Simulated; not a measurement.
Consider KInS2.

```
K In S
1.0
    -1.90475   -3.35139    0.00000
    -3.90002    0.05226    0.00000
    -1.93492   -1.09971   -7.28544
K In S
1 1 2
Direct
  0.00000 0.00000 0.00000
  0.50000 0.50000 0.50000
  0.23180 0.23526 0.30407
  0.76820 0.76474 0.69593
```

Space group P-1; started from the I-III-VI2 or I-V-VI2 ordering on rocksalt lattice prototype, which need not be the ambient phase; changed on purpose from its base cell (shear xy strain -2.7%).

Level of theory: DFT, PBE, plane waves, PAW.

Q: What can the converged valence pseudo-density and electron localisation function tell about the bonding?

A: K–S (3.15 Å): the density is about 0.1 e/Å³ at the midpoint; the ELF peaks at about 0.85 in the valence shell of S, 0.9 Å from its nucleus, and drops to about 0.05 between the two atoms (a closed-shell, largely ionic contact).

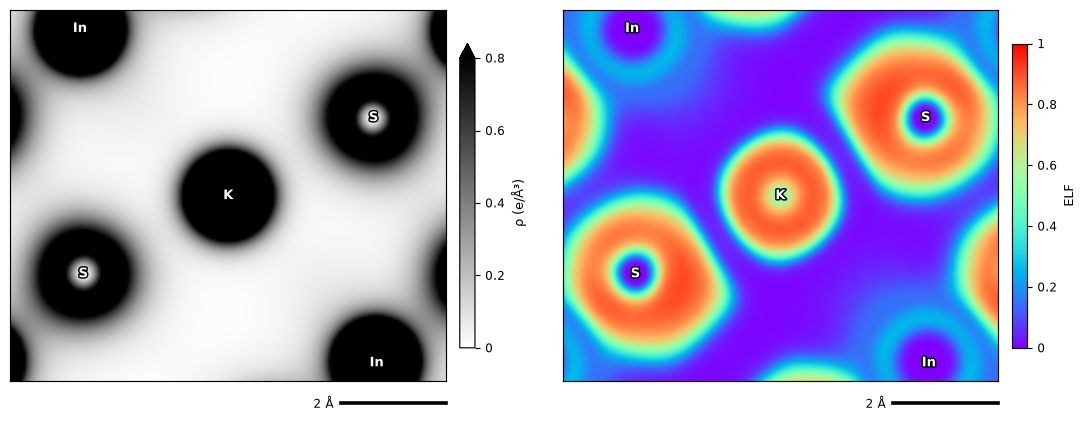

Computed valence pseudo-density and electron localisation function on the (11̄0) plane of the conventional cell, in this order. 

The density is the valence pseudo-density of a PAW calculation; it isn't the true density close to the nuclei.

Cost: the PBE single point behind this (4 atoms in its input) took 20 s on 4 threads of Arm Neoverse N1, with a peak memory of 0.74 GiB. Launch command: `dft run input.yaml --threads 4 --pin off --max-ram 3686MiB --backend cpu --events-out ev --progress --plain --runs-dir out`. The host was shared with other jobs. The program was a development build.
